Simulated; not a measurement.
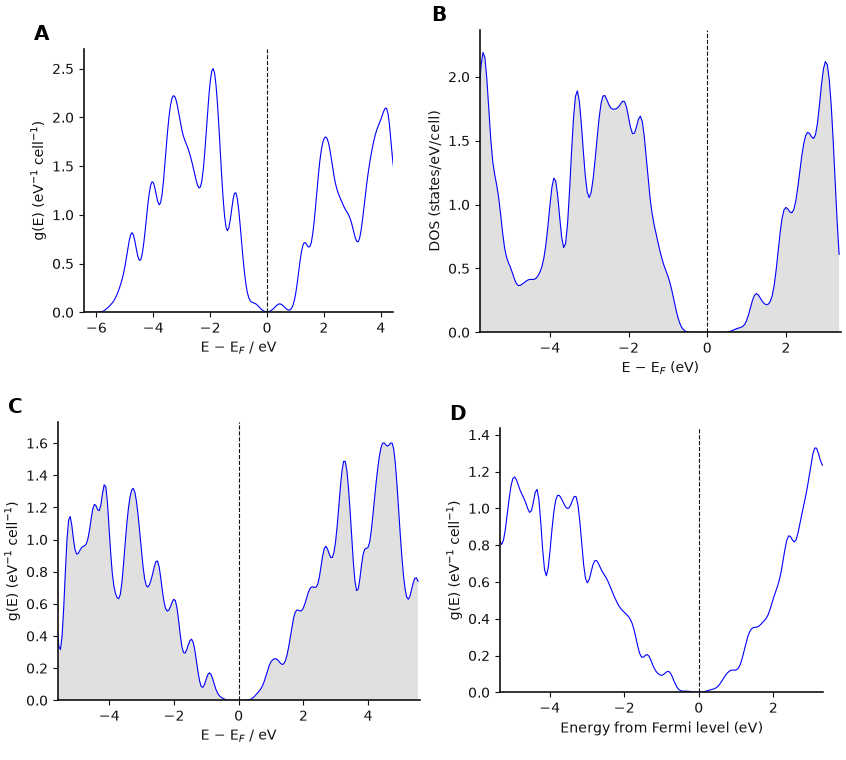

Four computed total densities of states (energies from the Fermi level, put mid-gap where there is a gap; curves built from the levels of the k mesh are broadened by Gaussians of 0.3 to 0.4 eV).

Q: Match each plot to its system.
1. PbSe, space group I4/mmm (No. 139), 2 atoms in the cell, rocksalt type, uniaxial (z) strain +4.0%; HSE06, the program
2. BAs, space group I-4m2 (No. 119), 2 atoms in the cell, zincblende type, uniaxial (z) strain −4.0%; r2SCAN, the program
3. AlP, space group I-4m2 (No. 119), 2 atoms in the cell, zincblende type, uniaxial (z) strain +3.0%; PBE, the program
4. BP, space group I-4m2, 2 atoms in the cell, zincblende type, uniaxial (z) strain +1.0%; PBE, the program

A: A is 1 (PbSe: gap 0.9 eV, 2 atoms in the cell); B is 3 (AlP: gap 1.6 eV, 2 atoms in the cell); C is 4 (BP: gap 1.2 eV, 2 atoms in the cell); D is 2 (BAs: gap 0.7 eV, 2 atoms in the cell).

Timing: 4 timed runs behind this (inputs of 2 atoms) needed 1.1 to 40 s of wall time each, on 2 threads of AMD EPYC 7R13 (Zen 3), plus one NVIDIA H100 GPU for one of the runs. The hosts were shared, and the program was a development build.
